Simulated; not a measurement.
System: Te, space group P3_121 (No. 152).

Starting cell:
```cif
data_structure
_symmetry_space_group_name_H-M 'P 1'
_symmetry_Int_Tables_number 1
_cell_length_a 4.7474
_cell_length_b 4.7474
_cell_length_c 5.8967
_cell_angle_alpha 90.000
_cell_angle_beta 90.000
_cell_angle_gamma 120.000
_cell_volume 115.09
loop_
_atom_site_label
_atom_site_type_symbol
_atom_site_fract_x
_atom_site_fract_y
_atom_site_fract_z
_atom_site_occupancy
Te1 Te 0.25177 0.00000 0.33333 1
Te2 Te 0.00000 0.25177 0.66667 1
Te3 Te 0.74823 0.74823 0.00000 1
```

Method: plane-wave DFT, scalar-relativistic PAW made under PBE with cores redone for the functional, no dispersion; the given relaxed cell is scaled uniformly, energy at zero smearing counts from the unscaled cell, pressure at the given Fermi-Dirac smearing is positive in compression. Level: revPBE, no spin polarisation.

wave cutoff 420 eV; smearing width 0.05 eV; k mesh 7×7×5.

V(given) is 38.36 Å³/atom.

Predict the energy change per atom and pressure against V/V(given). The V/V(given) takes the values 0.88, 0.92, 0.96, 1.00, 1.04, 1.08, 1.12.

A third-order Birch–Murnaghan fit gives V0 = 38.37 Å³/atom, B0 = 36.7 GPa and B′ = 4.7. The energy change per atom is 81.10 meV at V/V(given) 0.88 and 50.80 meV at 1.12; the lowest computed point is at V/V(given) 1.00 (0.00 meV), in a single well. The pressure falls from 6.36 GPa at V/V(given) 0.88 to −3.17 GPa at 1.12, and changes sign near 1.00.

| V/V(given) | energy change per atom (meV) | pressure (GPa) |
| --- | --- | --- |
| 0.88 | 81.10 | 6.36 |
| 0.92 | 33.19 | 3.74 |
| 0.96 | 7.68 | 1.66 |
| 1.00 | 0.00 | 0.01 |
| 1.04 | 6.48 | −1.31 |
| 1.08 | 24.20 | −2.35 |
| 1.12 | 50.80 | −3.17 |

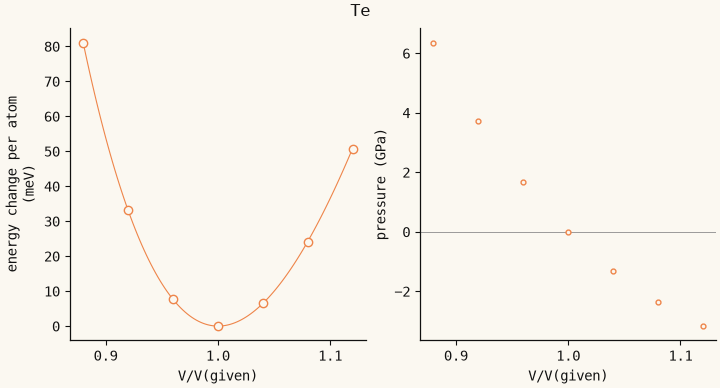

Limits of the calculation: bonds stretch with the cell, so the curve is stiffer than the relaxed crystal.

Time and hardware: 7 timed runs behind this (revPBE equation of state; inputs of 3 atoms) took 6.1 to 7.2 s of wall time each (median 7 s), on 2 threads (processor not recorded). The program was a development build.
